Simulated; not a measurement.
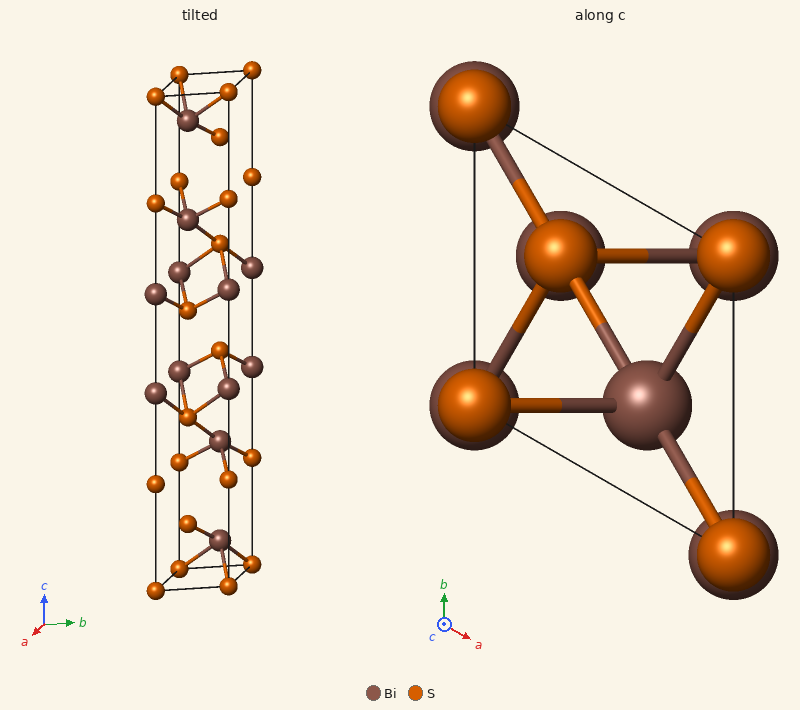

The crystal in a ball-and-stick representation, seen slightly off an axis and along the c axis. The parallelepiped is the conventional unit cell.

Bi$_{2}$S$_{3}$, space group R-3m (No. 166), a = 4.015 Å, b = 4.015 Å, c = 28.080 Å, α = 90.00°, β = 90.00°, γ = 120.00°. The initial geometry was a structure type filled with these elements by a generator (whether the compound takes this form wasn't checked). Earlier steps of the study may have refined or changed the cell and positions. The program was used for an electronic-structure calculation on it.

This one geometry was computed with an electronic-structure code (DFT, plane waves, PAW) at six levels of theory: dielectric-dependent PBE0 (fraction 1/eps_inf of PBE), PBE with spin-orbit coupling, PBE, HSE06, r2SCAN0 and PBE0.

Which level gives the highest pressure at this volume, and what does that say about its equilibrium volume?

Answer. Highest: PBE with spin-orbit coupling (2.5 GPa) and PBE (2.1 GPa), which points to the largest equilibrium volume. Lowest, with the smallest volume: r2SCAN0 (-0.5 GPa) and PBE0 (-0.1 GPa). Levels within 0.5 GPa of each other can't be told apart.

How does the band gap change with the level of theory?

Answer. PBE with spin-orbit coupling: a gap of 0.20 eV, direct; PBE: a gap of 0.74 eV, direct; dielectric-dependent PBE0 (fraction 1/eps_inf of PBE): a gap of 1.09 eV, direct; HSE06: a gap of 1.28 eV, direct; PBE0: a gap of 1.90 eV, direct; r2SCAN0: a gap of 2.07 eV, direct.

Collect the results in a table.

Answer.
| level | cutoff (eV) | k-mesh of the run's cell | gap (eV) | pressure (GPa) |
| --- | --- | --- | --- | --- |
| dielectric-dependent PBE0 (fraction 1/eps_inf of PBE) | 420 | 4×4×4 | 1.09 | 1.3 |
| PBE with spin-orbit coupling | 420 | 8×8×8 | 0.20 | 2.5 |
| PBE | 420 | 8×8×8 | 0.74 | 2.1 |
| HSE06 | 420 | 4×4×4 | 1.28 | 0.0 |
| r2SCAN0 | 500 | 4×4×4 | 2.07 | -0.5 |
| PBE0 | 420 | 4×4×4 | 1.90 | -0.1 |

Gaps are taken on the k-mesh, the band path or extra points of each run.

Run times: 6 timed runs behind this (inputs of 5 atoms) took 7.5 s to 2.7 min of wall time each (median 71 s), on 2 threads of AMD EPYC 7R13 (Zen 3), plus one NVIDIA H100 GPU for 5 of the runs. For example: PBE band structure, 7.5 s on 2 threads; r2SCAN0 single point, 59 s on one NVIDIA H100 GPU, with 2 threads; HSE06 single point, 83 s on one NVIDIA H100 GPU, with 2 threads; PBE0 single point, 89 s on one NVIDIA H100 GPU, with 2 threads. The times give a sense of scale, and aren't a controlled comparison. The hosts were shared, so the times are rough. The program was a development build.
